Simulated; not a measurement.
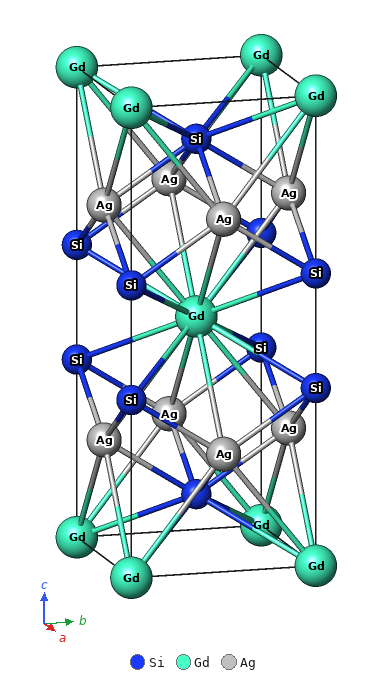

Ball-and-stick drawing of the structure, looking slightly off an axis. Atoms at the boundary of the conventional unit cell (the box) are drawn once for each face, edge or corner they touch. Cell: a = 4.29 Å, b = 4.29 Å, c = 10.74 Å, α = 90.00°, β = 90.00°, γ = 90.00°.

Where the cell comes from: a generated cell, made by putting these elements into a known structure type (the compound may or may not exist in this form). No relaxation was applied. It went into a calculation with the program.

> Notes on the structure:

Formula: GdSi₂Ag₂. Space group: I4/mmm (No. 139). Lattice: body-centred tetragonal. It belongs to the family called ThCr₂Si₂ type. With Z = 2, the cell contains 2 Gd, 4 Si, 4 Ag. Each Gd atom is coordinated by eight Si and eight Ag (about 3.3 Å to Si, 3.4 Å to Ag). Some metal-metal contacts may not be counted. The bonds build a three-dimensional framework.

The numbers come from an electronic-structure code, DFT, PAW plane waves, PBE+U, using a 420 eV plane-wave basis, k-points about 0.31 Å⁻¹ apart, cold smearing of 0.12 eV, U_eff = 3.44 eV on Gd f, collinear spins.

> Which atoms carry magnetic moments in this run, and how do they order?

The state reached is ferromagnetic. Sizes: Gd 7.1 μB; net moment 14.1 μB in the run's cell of 10 atoms.

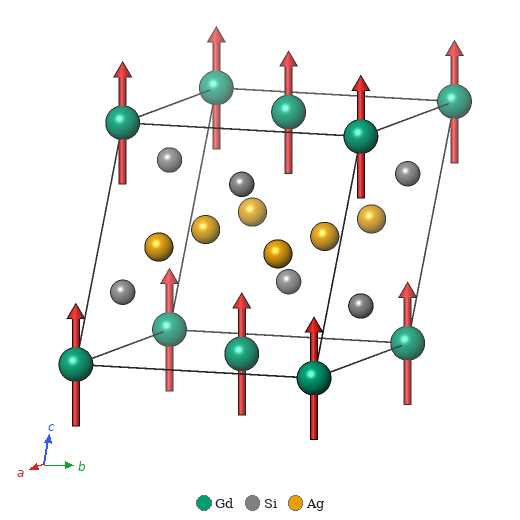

Site moments above 0.25 μB as arrows, small induced ones on non-metal atoms left out (red along the largest or up, blue against, purple across). The run's cell of 10 atoms is drawn in a reduced setting, so axes and origin can differ from the first picture.

> Is the electronic structure metallic or gapped?

No gap: in this calculation bands cross the Fermi level.

> State the Bader charges by element.

Gd +1.56 e; Si -0.34 e; Ag -0.44 e.

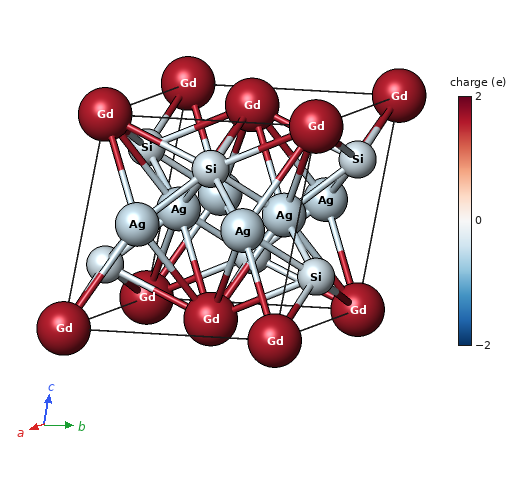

The atoms coloured by those charges. The run's cell of 10 atoms is drawn in a reduced setting, so axes and origin can differ from the first picture.

> Is this the optimised geometry for these settings?

No. The largest force is 1.95 eV/Å, on Si. The pressure is -2.7 GPa, so the cell would contract. The stress isn't hydrostatic: its largest component is 4.9 GPa in size.

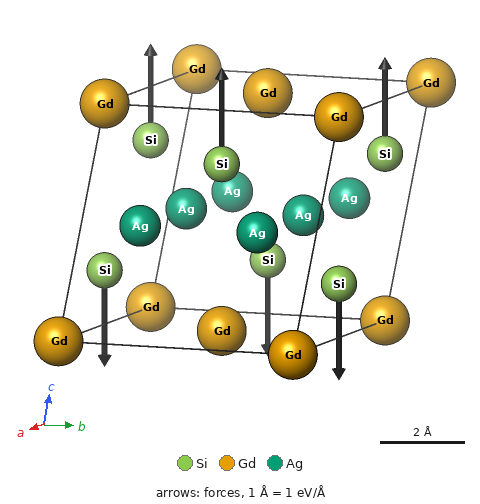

The forces as arrows. The run's cell of 10 atoms is drawn in a reduced setting, so axes and origin can differ from the first picture.

The run behind this (10 atoms in its input) needed 78 s of wall time on 2 threads (processor not recorded). The program was a development build.
